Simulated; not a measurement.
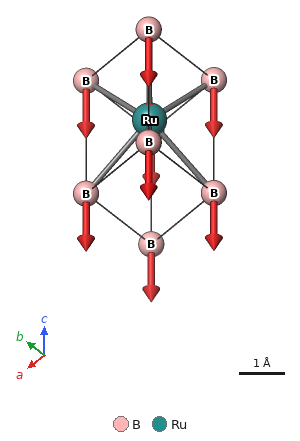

One vibrational mode of crystalline BRu (a generated structure) at the zone centre. Displacements are drawn as red arrows; their common scale and sign are arbitrary. A ball-and-stick model of the cell of the calculation, seen from a free direction.

Theory: DFT PBE, scalar-relativistic, plane waves, PAW.

Input file:
```yaml
crystal:
  lattice:
    - [2.8704780919, 0.0, 0.0]
    - [-1.435239046, 2.4859069486, 0.0]
    - [0.0, 0.0, 2.8542182031]
  atoms:
    - { symbol: B, position: [0.0, 0.0, 0.0] }
    - { symbol: Ru, position: [0.3333333333, 0.6666666667, 0.5] }
basis:
  ecutwfc: 420
kpoints:
  mp_grid: { grid: [24, 24, 20] }
hamiltonian:
  xc: pbe
scf:
  occupations: { method: fermi_dirac, width: 0.15 }
output:
  eigenvalues: true
phonons:
  method: dfpt
  eigenvectors: true
```

Run as
```bash
dft run input.yaml --threads 1 --pin off --max-ram 2560MiB --backend cpu --events-out ev --progress --plain --runs-dir out
```

The frequencies depend somewhat on the k-mesh and the smearing.

What mode is this, and where does it lie in the spectrum?

Answer. This is the A₂″ mode at 527 cm⁻¹, the lowest optical level, infrared-active by symmetry. The B sublattice moves against the Ru sublattice, along c; the kinetic energy is shared as B 90 %, Ru 10 %. In this calculation the crystal has no gap, so free carriers would screen its infrared response.

Cost: the PBE phonon run behind this took 2 min (wall time) on one thread of Intel Xeon 6975P-C (Granite Rapids), with a peak memory of 1.6 GiB. The host was shared, and the program was a development build.
